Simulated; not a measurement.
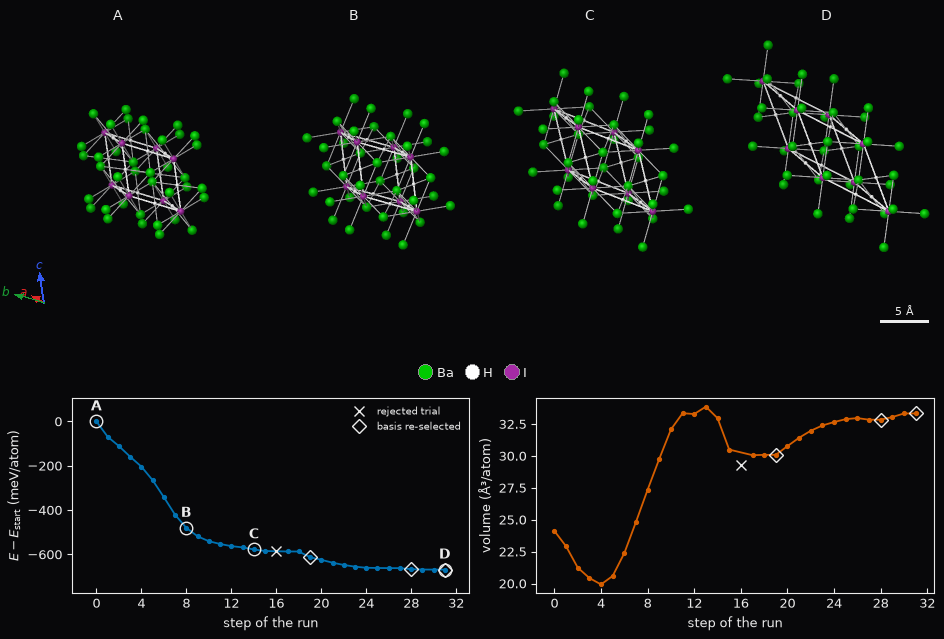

Frames of a relaxation of crystalline Ba2H3I (built on the Mg2Ni3P-166 type type), marked on the history of the run. A ball-and-stick model of the cell of the calculation, seen from a free direction.

Computed with DFT, PBEsol, plane waves, PAW. Settings: plane-wave cutoff 420 eV; k-point mesh 4 × 4 × 4; occupations fermi dirac; smearing width 0.03 eV; no spin polarisation; cell and atoms relaxed; force threshold 0.01 eV/Å; at most 120 steps.

**What happens along the run?**

The largest moves relative to the cell, 2.95 Å, are those of Ba atoms. I and H stay in place. The drawn cell changes as follows: a = b = c 5.689 → 8.045 Å (+41.4 %), α 65.1° → 40.7°, β 65.1° → 40.7°, γ 65.1° → 40.7°; the volume changes by +38.2 %. Among the contacts that change: Ba–Ba 3.362 → 11.466 Å, Ba–H 3.291 → 2.299 Å, Ba–I 3.577 → 3.827 Å. Bond angles that change, for instance: Ba–I–Ba 117.7° → 94.0°, I–Ba–I 117.7° → 94.0°, Ba–I–Ba 62.3° → 86.0°. The space group stays R-3m (No. 166). Over 27 accepted moves (31 points after the start) the energy falls by 668 meV per atom. Largest force component: 0.99 eV/Å at the start, 0.0067 eV/Å at the end. Pressure: −2.58 GPa at the start and 0.01 GPa at the end. The line search rejected the trial step at point 16 of the run, counted from 0. At 3 points the geometry stayed and the basis and grid were re-selected for the new cell (energy shift of 25.7 meV per atom at most each time). Energy changes below include the shifts from bases selected anew. From step 0 to 8: Ba atoms move most (1.52 Å), volume +13.4 %, energy −480 meV per atom. From step 8 to 14: Ba atoms move most (0.24 Å), volume +20.5 %, energy −97.2 meV per atom. From step 14 to 31: Ba atoms move most (0.16 Å), volume +1.1 %, energy −91.0 meV per atom.

The PBEsol relaxation behind this (6 atoms in its input) took 66 s (wall time) on 2 threads of Arm Neoverse V1, with a peak memory of 0.51 GiB. Command: `dft run input.yaml --threads 2 --pin off --max-ram 2211MiB --backend cpu --events-out ev --progress --plain --runs-dir out`. The host was shared, so the time is rough. The program was a development build.
